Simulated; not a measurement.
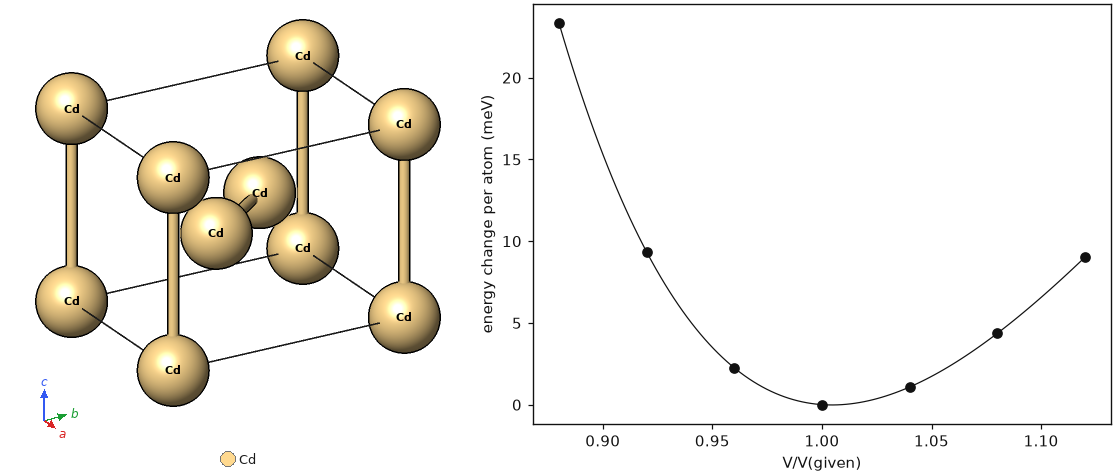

Plotted: energy change per atom against V/V(given) for Cd, space group P6/mmm (No. 191). The conventional cell is drawn beside the plot.

Cell as given: a = 5.546 Å, b = 5.546 Å, c = 3.208 Å, α = 90.00°, β = 90.00°, γ = 120.00°; 3 atoms.

Computed with an electronic-structure code: plane-wave DFT, scalar-relativistic PAW made under PBE with cores redone for the functional, no dispersion; the given relaxed cell is scaled uniformly, energy at zero smearing counts from the unscaled cell, pressure at the given Fermi-Dirac smearing is positive in compression. Level: BLYP, no spin polarisation.

```tsv
setting	value
wave cutoff	420 eV
smearing width	0.1 eV
k mesh	8×8×11
```

V(given) is 28.49 Å³/atom.

Question: What equilibrium volume and bulk modulus follow from the curve?

Answer: A third-order Birch–Murnaghan fit gives V0 = 28.62 Å³/atom, B0 = 11.1 GPa.

Run times: 7 timed runs behind this (BLYP equation of state; inputs of 3 atoms) took 3.8 to 5.4 s of wall time each (median 4 s), on 2 threads of Intel Xeon Platinum 8259CL (Skylake/Cascade Lake). The hosts were shared with other jobs. The program was a development build.
